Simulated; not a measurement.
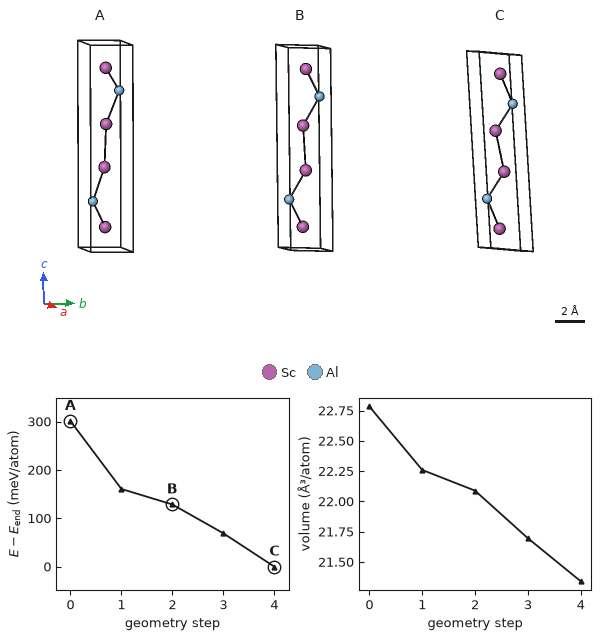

Frames of a relaxation of crystalline Sc₂Al (a generated structure, set up in P1) (coarse preliminary run), marked on the history of the run. A ball-and-stick model of the cell of the calculation, seen slightly off an axis.

All numbers below come from DFT PBE, scalar-relativistic, plane waves, PAW. Set-up: plane-wave cutoff 420 eV; k-point mesh 8 × 8 × 2; occupations gaussian; smearing width 0.2 eV; no spin polarisation; cell and atoms relaxed; force threshold 0.025 eV/Å; at most 60 steps.

Question: Describe the path.

Answer: The run was cut off at its time limit before the relaxation converged, so the last structure is only a point on the way. The atom that moves furthest relative to the cell is a Sc atom (0.60 Å along [−1 1 0]). Largest moves by element: Sc 0.60 Å, Al 0.28 Å. Cell: a 3.078 → 3.079 Å (0.0 %), b 3.073 → 3.083 Å (+0.3 %), c 14.464 → 14.029 Å (−3.0 %), α 91.9° → 101.6°, β 90.5° → 79.2°, γ 89.3° → 90.1°. Volume −6.3 %. Among the contacts that change: Sc–Sc 5.254 → 3.698 Å, Sc–Sc 5.216 → 3.695 Å, Sc–Sc 4.390 → 3.417 Å, Sc–Sc 4.286 → 3.475 Å. New near contacts form: Sc–Sc (4.39 → 3.42 Å). The space group stays P1 (No. 1). Over 4 geometry steps the energy falls by 301 meV per atom. Largest force component: 2.1 eV/Å at the start, 0.37 eV/Å at the end. Pressure: 0.79 GPa at the start and 0.69 GPa at the end. The run took 100 s on 1 thread of Intel(R) Xeon(R) Platinum 8488C (Sapphire Rapids), with other jobs on the host, peak memory 0.57 GiB. From step 0 to 2: a Sc atom moves most (0.32 Å), volume −3.0 %, energy −172 meV per atom. From step 2 to 4: Sc atoms move most (0.34 Å), volume −3.4 %, energy −129 meV per atom.

```json
{"step": "0", "E − E(0), meV/atom": "0.00", "largest force component, eV/Å": "2.1230", "pressure, GPa": "0.79", "volume, Å³/atom": "22.784"}
{"step": "1", "E − E(0), meV/atom": "-140.41", "largest force component, eV/Å": "0.3092", "pressure, GPa": "0.10", "volume, Å³/atom": "22.260"}
{"step": "2", "E − E(0), meV/atom": "-172.49", "largest force component, eV/Å": "0.1967", "pressure, GPa": "0.52", "volume, Å³/atom": "22.089"}
{"step": "3", "E − E(0), meV/atom": "-232.08", "largest force component, eV/Å": "0.3253", "pressure, GPa": "0.73", "volume, Å³/atom": "21.696"}
{"step": "4", "E − E(0), meV/atom": "-301.06", "largest force component, eV/Å": "0.3746", "pressure, GPa": "0.69", "volume, Å³/atom": "21.341"}
```
